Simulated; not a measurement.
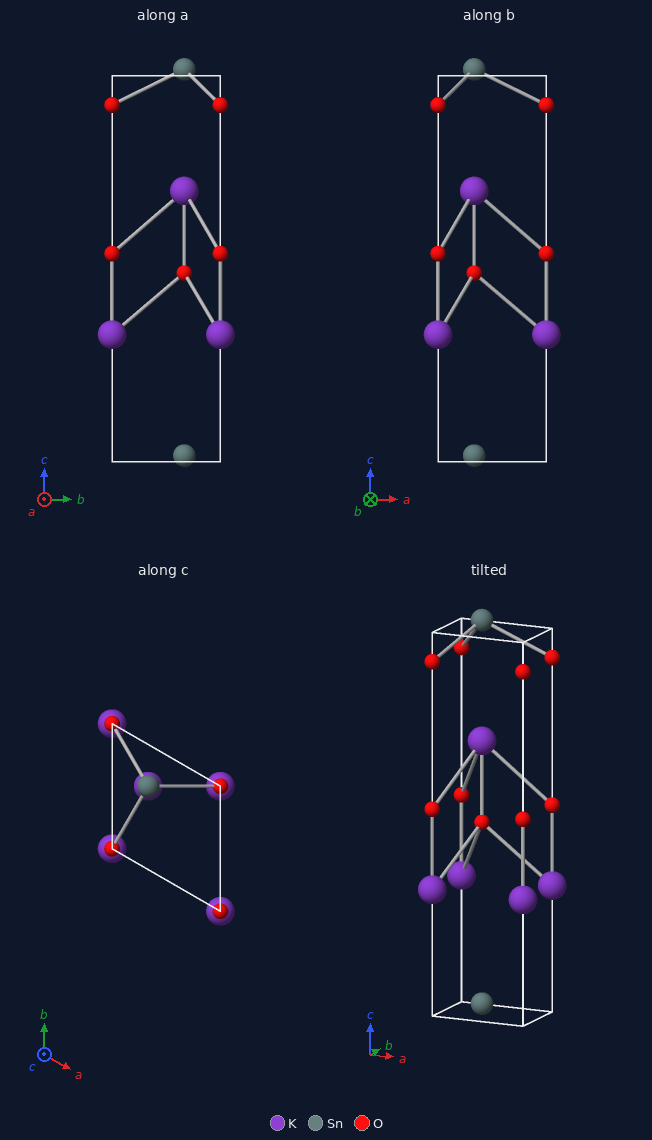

Ball-and-stick drawing of the structure, looking along the a axis, along the b axis, along the c axis and slightly off an axis. The lines enclose the conventional unit cell; boundary atoms appear with their images.

Lattice parameters: a = 3.5850 Å, b = 3.5850 Å, c = 11.0688 Å, α = 90.000°, β = 90.000°, γ = 120.000°.

### Turn the picture into a CIF with its space group and independent sites, with free fractional coordinates to two decimals.

```cif
data_structure
_symmetry_space_group_name_H-M 'P 3 m 1'
_symmetry_Int_Tables_number 156
_cell_length_a 3.5850
_cell_length_b 3.5850
_cell_length_c 11.0688
_cell_angle_alpha 90.000
_cell_angle_beta 90.000
_cell_angle_gamma 120.000
_cell_volume 123.20
loop_
_atom_site_label
_atom_site_type_symbol
_atom_site_symmetry_multiplicity
_atom_site_Wyckoff_symbol
_atom_site_fract_x
_atom_site_fract_y
_atom_site_fract_z
_atom_site_occupancy
K1 K 1 b 0.3333 0.6667 0.70 1
K2 K 1 a 0.00 0.00 0.33 1
Sn1 Sn 1 b 0.3333 0.6667 0.02 1
O1 O 1 a 0.00 0.00 0.92 1
O2 O 1 a 0.00 0.00 0.54 1
O3 O 1 b 0.3333 0.6667 0.49 1
```

It derives from a structure type filled with these elements by a generator (whether the compound takes this form wasn't checked). Relaxation method: DFT PBE, scalar-relativistic, plane waves, PAW.

Time and hardware: the PBE cell relaxation behind this (6 atoms in its input) took 6.6 min of wall time on one thread of Intel Xeon at 2.7 GHz, with a peak memory of 0.54 GiB. Command: `dft run input.yaml --threads 1 --pin off --max-ram 2560MiB --backend cpu --events-out ev --progress --plain --runs-dir out`. The host was shared, and the program was a development build.
